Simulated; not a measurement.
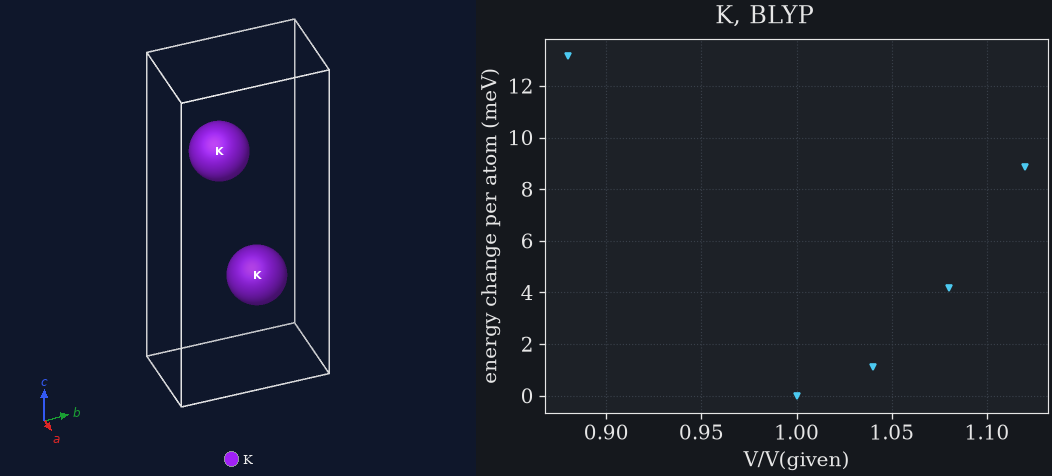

Plotted: energy change per atom against V/V(given) for K, space group P6_3/mmc (No. 194). The conventional cell is drawn beside the plot.

The given structure:
```
CELL_PARAMETERS angstrom
4.75970 0.00000 0.00000
-2.37985 4.12203 0.00000
0.00000 0.00000 7.73998
ATOMIC_POSITIONS crystal
K 0.33333 0.66667 0.25000
K 0.66667 0.33333 0.75000
```

Computed with an electronic-structure code: plane-wave DFT, scalar-relativistic PAW made under PBE with cores redone for the functional, no dispersion; the given relaxed cell is scaled uniformly, energy at zero smearing counts from the unscaled cell, pressure at the given Fermi-Dirac smearing is positive in compression. Level: BLYP, no spin polarisation.

```tsv
setting	value
wave cutoff	420 eV
smearing width	0.1 eV
k mesh	9×9×5
```

V(given) is 75.93 Å³/atom.

The points at V/V(given) 0.92 and 0.96 are left out of the plot. What values does the calculation give there?

```csv
V/V(given),energy change per atom (meV)
0.92,5.43
0.96,1.26
```

Time and hardware: 7 timed runs behind this (BLYP equation of state; inputs of 2 atoms) took 2 to 3.7 s of wall time each (median 2.2 s), on 2 threads (processor not recorded). The program was a development build.
